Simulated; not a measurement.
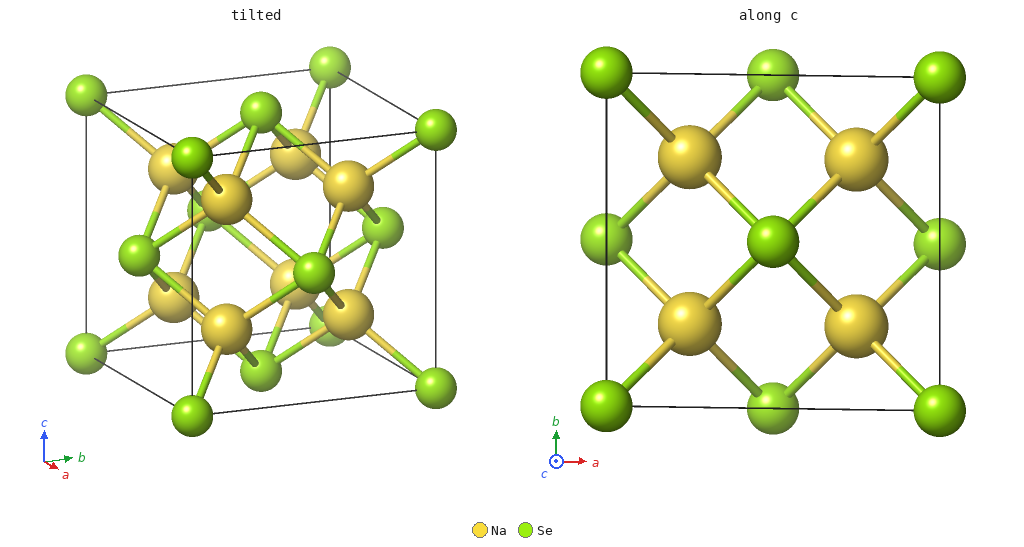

Crystal structure, ball-and-stick style, seen slightly off an axis and along the c axis. The parallelepiped is the drawn cell (a repeat of the simulation cell).

Na₂Se, a = 6.782 Å, b = 6.782 Å, c = 6.782 Å, α = 90.00°, β = 90.00°, γ = 90.83°. Strictly the space group is Immm (No. 71, within 0.01 Å). It is a distorted form of a face-centred cubic structure, space group Fm-3m (No. 225) within 0.25 Å: antifluorite. The model was built from a structure type filled with these elements by a generator (whether the compound takes this form wasn't checked). The cell was then strained or its atoms displaced on purpose. It was the input of a calculation with the program.

This one geometry was computed with an electronic-structure code (DFT, plane waves, PAW) at three levels of theory: PBE, r2SCAN and HSE06. It was relaxed with r2SCAN and then strained.

Question: How does the band gap change with the level of theory?

Answer: PBE: a gap of 2.07 eV, direct; r2SCAN: a gap of 2.64 eV, direct; HSE06: a gap of 2.98 eV, direct.

Question: Collect the results in a table.

Answer:
| level | cutoff (eV) | k-mesh of the run's cell | gap (eV) | pressure (GPa) |
| --- | --- | --- | --- | --- |
| PBE | 420 | 6×6×6 | 2.07 | 0.8 |
| r2SCAN | 500 | 6×6×6 | 2.64 | 0.0 |
| HSE06 | 420 | 4×4×4 | 2.98 | 0.2 |

Gaps are taken on the k-mesh or band path of each run.

Wall time of the runs with 3 atoms in the input: PBE single point, 1.7 s; r2SCAN single point, 4 s; HSE06 single point, 25 s. They ran on 4 threads (processor not recorded). Launch command: `dft run input.yaml --threads 4 --pin off --max-ram 3686MiB --backend cpu --events-out ev --progress --plain --runs-dir out`. The times give a sense of scale, and aren't a controlled comparison. The program was a development build.
